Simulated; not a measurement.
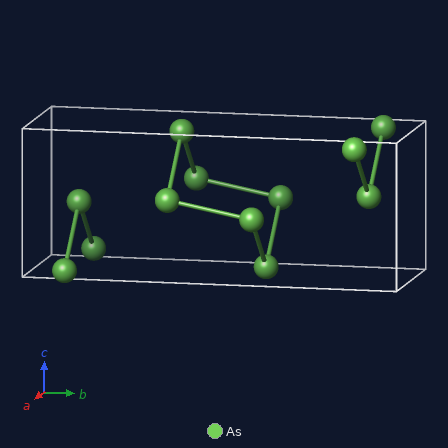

System: As, space group Cmce (No. 64). The picture shows the conventional cell.

Starting cell:
```
CELL_PARAMETERS angstrom
1.85638 -5.37779 0.00000
1.85638 5.37779 0.00000
0.00000 0.00000 4.22398
ATOMIC_POSITIONS crystal
As 0.11270 0.88730 0.94571
As 0.61270 0.38730 0.55429
As 0.88730 0.11270 0.05429
As 0.38730 0.61270 0.44571
```

Calculation: plane-wave DFT, scalar-relativistic PAW made under PBE with cores redone for the functional, no dispersion; the given relaxed cell is scaled uniformly, energy at zero smearing counts from the unscaled cell, pressure at the given Fermi-Dirac smearing is positive in compression. Level: LDA, no spin polarisation.

wave cutoff 420 eV; smearing width 0.1 eV; k mesh 10×10×9.

V(given) is 21.08 Å³/atom.

What does the calculation give for the energy change per atom and pressure against V/V(given)? The V/V(given) takes the values 0.88, 0.92, 0.96, 1.00, 1.04, 1.08, 1.12.

A third-order Birch–Murnaghan fit gives V0 = 21.08 Å³/atom, B0 = 78.9 GPa and B′ = 4.2. The energy change per atom is 93.01 meV at V/V(given) 0.88 and 61.55 meV at 1.12; the lowest computed point is at V/V(given) 1.00 (0.00 meV). The pressure falls from 13.18 GPa at V/V(given) 0.88 to −7.04 GPa at 1.12, and changes sign near 1.00.

| V/V(given) | energy change per atom (meV) | pressure (GPa) |
| --- | --- | --- |
| 0.88 | 93.01 | 13.18 |
| 0.92 | 38.18 | 7.81 |
| 0.96 | 8.80 | 3.48 |
| 1.00 | 0.00 | −0.03 |
| 1.04 | 7.86 | −2.87 |
| 1.08 | 29.23 | −5.17 |
| 1.12 | 61.55 | −7.04 |

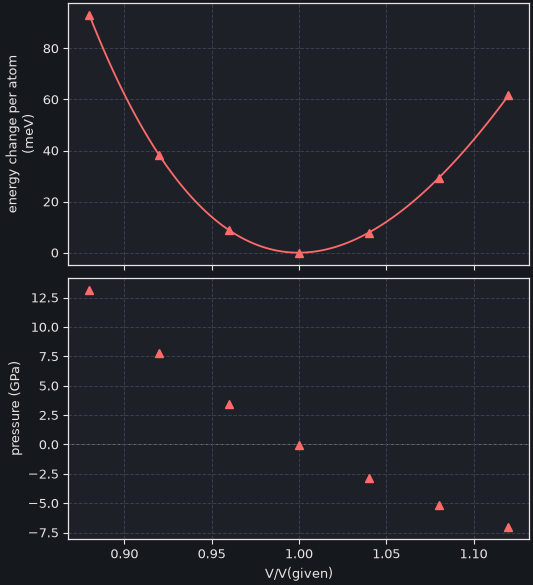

Caveats: bonds stretch with the cell, so the curve is stiffer than the relaxed crystal.

Timing: 7 timed runs behind this (inputs of 4 atoms) needed 8.5 to 17 s of wall time each (median 10 s), on 2 threads (processor not recorded). The program was a development build.
